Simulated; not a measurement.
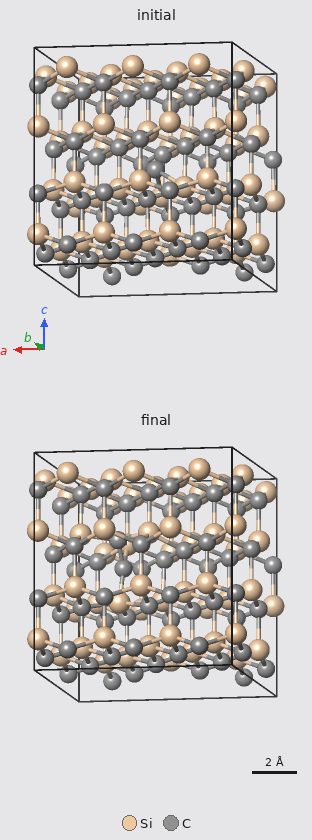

The structure of a defect cell of composition Si48C49 (cell charge −1) before (top) and after (bottom) a relaxation, at one scale.

The picture is a ball-and-stick view of the cell of the calculation (origin shifted), seen from a free direction.

Theory: DFT, PBEsol, PAW, plane waves. Settings: plane-wave cutoff 420 eV; k-point mesh 1 × 1 × 1; mesh shifted by (0.25, 0.25, 0.25); collinear spin; atoms relaxed in a fixed cell; force threshold 0.03 eV/Å; at most 80 steps.

> What changed between the two?

The largest move is that of a C atom, 1.49 Å roughly along [3 1 1]. Largest moves by element: C 1.49 Å, Si 0.40 Å. The lattice vectors keep their values. Some distances before and after: C–Si 1.993 → 3.236 Å, C–Si 2.337 → 3.472 Å, C–C 2.008 → 3.070 Å, C–Si 1.906 → 2.876 Å. New near contacts form: C–C (2.00 → 1.40 Å), C–Si (2.38 → 1.82 Å). Near contacts open: C–Si (1.91 → 2.88 Å), C–Si (1.99 → 3.24 Å), C–Si (2.05 → 2.85 Å). Bond angles that change, for instance: C–Si–C 170.2° → 110.6°, C–Si–C 77.2° → 105.0°, C–Si–C 110.7° → 94.4°. Over 17 geometry steps the energy falls by 5.207 eV per cell of the calculation. Largest force component: 2.1 eV/Å at the start, 0.01 eV/Å at the end. The run took 31 s on 1 × NVIDIA GB300 Max-Q with 8 threads of Arm Neoverse-V2, peak memory 2 GiB.

Limits of the set-up: the cell is charged, on a uniform background, and energies carry no finite-size correction.
